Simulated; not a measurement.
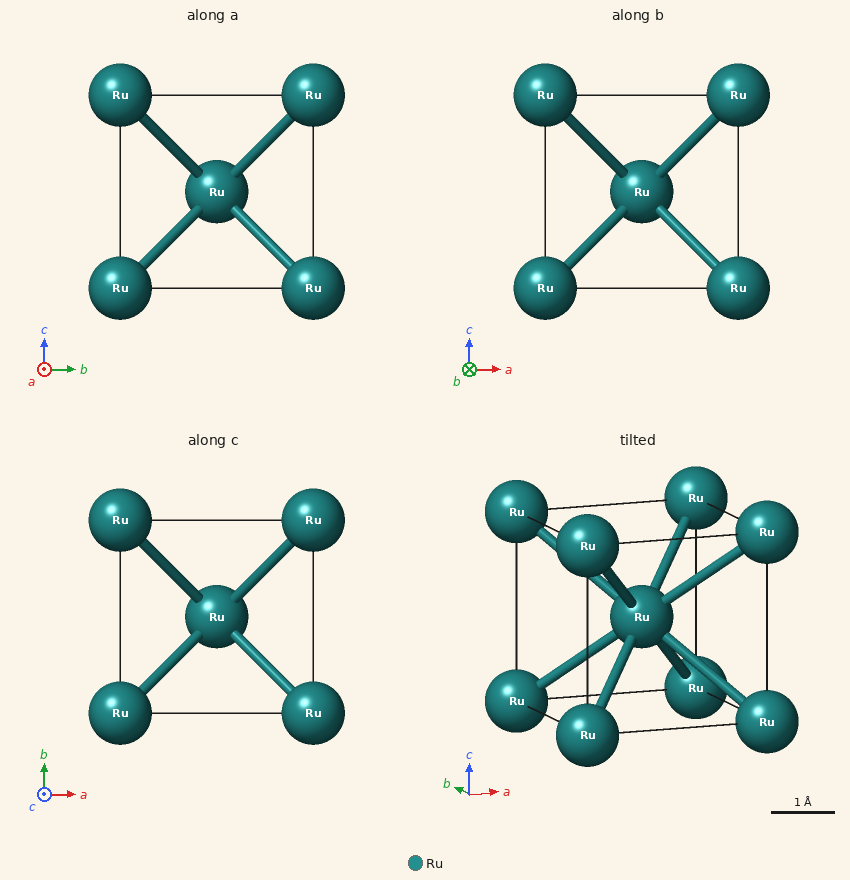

Crystal structure, ball-and-stick style, seen along the a axis, along the b axis, along the c axis and slightly off an axis. Thin lines show the conventional unit cell, with boundary atoms drawn in all their periodic places.

Lattice parameters: a = 3.108 Å, b = 3.108 Å, c = 3.108 Å, α = 90.00°, β = 90.00°, γ = 90.00°.

Turn the picture into a table of Wyckoff sites.

Answer. Space group Im-3m (No. 229).
```
atom  site       x       y       z
  Ru    2a  0.0000  0.0000  0.0000
```

The structure was taken from a structure type filled with this element by a generator (whether the element takes this form wasn't checked). The cell was then set to another volume. A calculation with the program used it as input.

At this level of theory the cell isn't at rest (stretched, at -13 GPa), so its distances can differ from those at equilibrium, the more so the softer the solid.

The PBE single point behind this needed 1.4 s of wall time on 2 threads (processor not recorded). The program was a development build.
